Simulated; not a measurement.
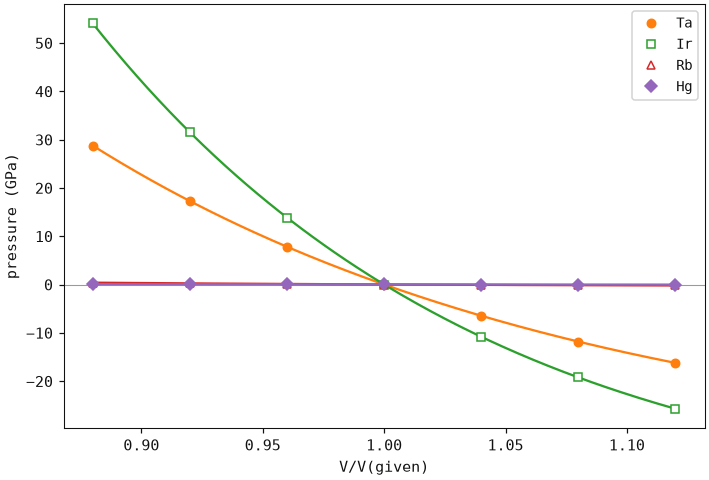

The plot gives the computed pressure against V/V(given), with one curve for each element, for Hg, Ir, Rb and Ta (all in space group P6/mmm (No. 191)).

How it was computed, with an electronic-structure code: plane-wave DFT, scalar-relativistic PAW made under PBE with cores redone for the functional, no dispersion; the given relaxed cell is scaled uniformly, energy at zero smearing counts from the unscaled cell, pressure at the given Fermi-Dirac smearing is positive in compression. Level: RPBE, no spin polarisation.

| setting | value |
| --- | --- |
| wave cutoff | 420 eV |
| smearing width | 0.1 eV |

Settings that differ: Ta: k mesh 9×9×13; Ir: k mesh 11×11×15; Rb: k mesh 5×5×7; Hg: k mesh 5×5×7; V(given) differs: Ta 18.99 Å³/atom, Ir 15.16 Å³/atom, Rb 101.27 Å³/atom, Hg 105.08 Å³/atom.

### For Ta: read off the course of the pressure.

It falls from 28.74 GPa at V/V(given) 0.88 to −16.23 GPa at 1.12, and changes sign near 1.00.

### For Ir: read off the course of the pressure.

It falls from 54.04 GPa at V/V(given) 0.88 to −25.73 GPa at 1.12, and changes sign near 1.00.

### For Rb: how does the pressure vary with V/V(given)?

It falls from 0.38 GPa at V/V(given) 0.88 to −0.20 GPa at 1.12, and changes sign near 1.00.

### For Hg: read off the course of the pressure.

It falls from 0.06 GPa at V/V(given) 0.88 to −0.02 GPa at 1.12, and changes sign near 1.04.

Limits of the calculation: no dispersion: the cell expands far past the measured one (Hg).

Run times: 28 timed runs behind this (RPBE equation of state; inputs of 3 atoms) took 1.9 to 6.7 s of wall time each (median 3.5 s), on 2 threads of Arm Neoverse V1 or Arm Neoverse V2 (where recorded). Some hosts were shared, and the program was a development build.
